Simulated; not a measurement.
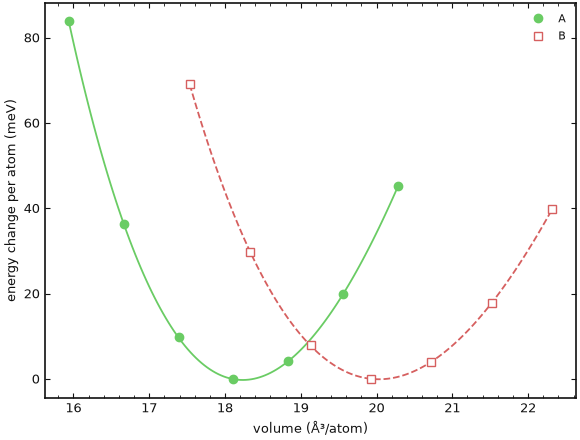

The figure compares two calculations of the energy against volume, each curve from its own zero. The first is for Ge, space group Fm-3m (No. 225).

The cell holds 1 atom.

Method: plane-wave DFT, scalar-relativistic PAW made under PBE with cores redone for the functional, no dispersion; the given relaxed cell is scaled uniformly, energy at zero smearing counts from the unscaled cell, pressure at the given Fermi-Dirac smearing is positive in compression. Level: revPBE, no spin polarisation.

- wave cutoff: 420 eV
- smearing width: 0.1 eV
- k mesh: 14×14×14

In the second, the level changes from revPBE to LDA, each curve being scaled from that level's own relaxed cell. The second calculation uses k mesh 15×15×15.

> Which of A and B is the second calculation, and what did the change do?

A. The equilibrium volume falls from 20.03 to 18.23 Å³/atom (−9.0 %) and the bulk modulus rises from 58.0 to 75.1 GPa (+29 %). As usual, the local density approximation binds more tightly than this gradient-corrected functional.

V0 and the bulk modulus come from third-order Birch–Murnaghan fits.

Time and hardware: 14 timed runs behind this needed 0.45 to 1.5 s of wall time each (median 0.76 s), on 2 threads of Intel Xeon Platinum 8488C (Sapphire Rapids), where recorded. Some hosts were shared with other jobs. The program was a development build.
